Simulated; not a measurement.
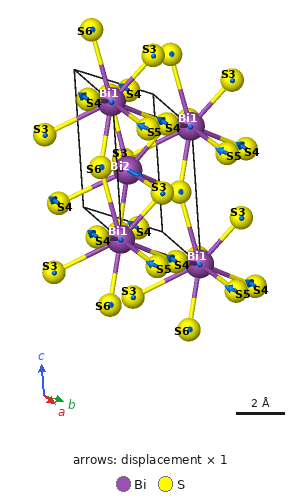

This is a relaxation of crystalline BiS2 (built on the SiO2-122 type type). The starting structure is drawn; blue arrows show the displacements (the part carried along by the change of the cell is left out), at their true length.

Style: ball-and-stick. Shown: the cell of the calculation, slightly off an axis.

Case: shaken.

The calculation used DFT, PBEsol, plane waves, PAW.

The input:
```yaml
crystal:
  lattice:
    - [-3.5431000119, 3.5261184948, 2.7688974875]
    - [3.5165603807, -3.5641733144, 2.7841565516]
    - [3.5652014975, 3.5862748, -2.8193248807]
  atoms:
    - { symbol: Bi, position: [-0.0302943994, -0.0020865645, 0.0037709445] }
    - { symbol: Bi, position: [0.7601819674, 0.2501746907, 0.4998595979] }
    - { symbol: S, position: [0.3722827336, 0.388194305, 0.5079604384] }
    - { symbol: S, position: [1.1673136234, 0.6042589268, 0.9983020721] }
    - { symbol: S, position: [0.6151074583, 0.1454158963, -0.0092172731] }
    - { symbol: S, position: [0.8816086332, -0.1557122367, 0.4767213844] }
kpoints:
  mp_grid: { grid: [4, 4, 4] }
hamiltonian:
  xc: pbesol
scf:
  occupations: { method: fermi_dirac, width: 0.05 }
relax:
  f_tol: 0.01
  cell: {}
  max_steps: 120
```

Run as
```bash
dft run input.yaml --threads 2 --pin off --max-ram 2211MiB --backend cpu --events-out ev --progress --plain --runs-dir out
```

Q: Which element moves most?

A: Bismuth: up to 0.82 Å, against 0.60 Å for sulfur.

Q: What did the optimiser do to the structure, and how much energy did it gain?

A: The largest move relative to the cell is that of Bi2, 0.82 Å along [1 1 0]. Largest moves by element: Bi 0.82 Å, S 0.60 Å. Cell: a 5.714 → 5.823 Å (+1.9 %), b 5.729 → 5.824 Å (+1.7 %), c 5.790 → 5.888 Å (+1.7 %), α 104.1° → 99.1°, β 103.6° → 101.6°, γ 121.9° → 129.6°. Volume −0.2 %. Near-neighbour distances that change, for instance: Bi2–S4 4.362 → 3.166 Å, Bi2–S5 4.253 → 3.167 Å, Bi2–S4 (another image) 3.234 → 4.141 Å, Bi2–S5 (another image) 3.247 → 4.141 Å. Among the angles between lasting bonds that change: S3–Bi2–S6 98.1° → 135.2°, S4–Bi1–S4 142.5° → 174.2°, Bi1–S4–Bi1 142.5° → 174.2°. The space group (tolerance 0.01 Å) goes from P1 (No. 1) to C2/c (No. 15). The energy falls by 144 meV per atom in 17 accepted moves (19 points after the start). Largest force component: 0.85 eV/Å at the start, 0.0026 eV/Å at the end. The pressure goes from 1.99 to 0.00 GPa. The line search rejected the trial step at point 5 of the run, counted from 0. At 1 point the geometry stayed and the basis and grid were re-selected for the new cell (energy shift of 0.1 meV per atom at most each time). Cost: 2.6 min on 2 threads of Intel(R) Xeon(R) Processor @ 2.70GHz (shared host), peak memory 0.47 GiB.
